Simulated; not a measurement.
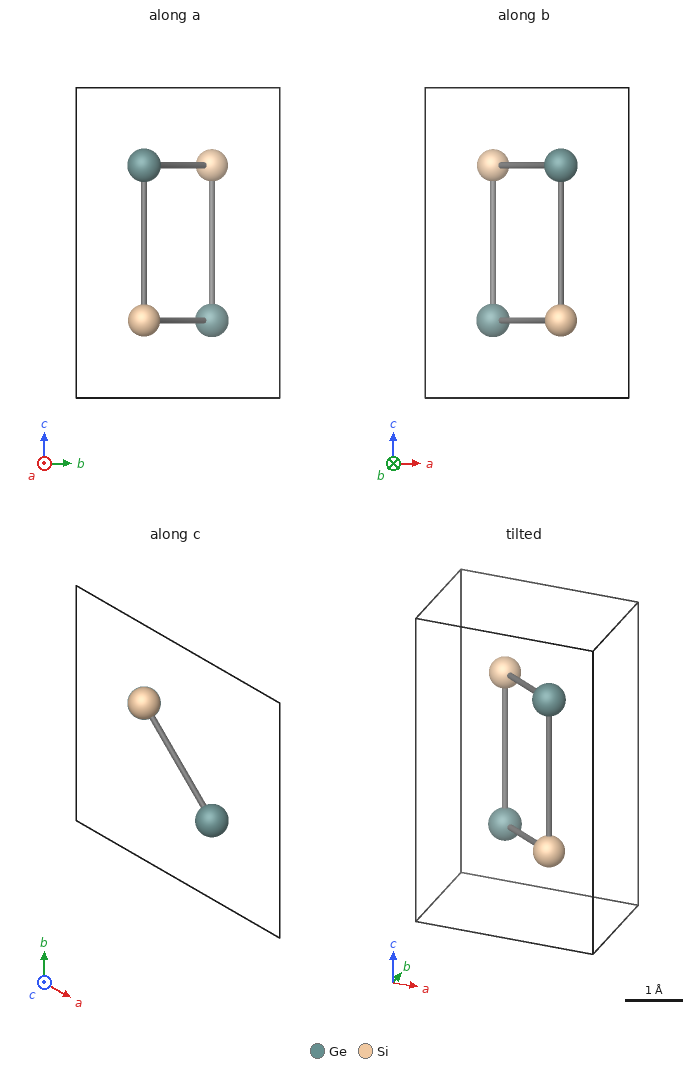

Drawn in the ball-and-stick manner and seen along the a axis, along the b axis, along the c axis and slightly off an axis. The lines enclose the conventional unit cell; boundary atoms appear with their images.

Lattice parameters: a = 4.181 Å, b = 4.181 Å, c = 5.521 Å, α = 90.00°, β = 90.00°, γ = 120.00°. Put a along x and b in the xy plane.

From the views, write a POSCAR file.

Answer.
```
Ge Si
1.0
     4.181    0.000    0.000
    -2.091    3.621    0.000
     0.000    0.000    5.521
Ge Si
2 2
Direct
  0.3333 0.6667 0.2500
  0.6667 0.3333 0.7500
  0.6667 0.3333 0.2500
  0.3333 0.6667 0.7500
```

Origin of the cell: a structure type filled with these elements by a generator (whether the compound takes this form wasn't checked). The final geometry of a relaxation with DFT, r2SCAN, plane waves, PAW is shown.

The r2SCAN relaxation behind this (4 atoms in its input) took 59 s on 2 threads of Intel Xeon at 2.5 GHz (Skylake/Cascade Lake), with a peak memory of 0.6 GiB. The host was shared, so the time is rough. The program was a development build.
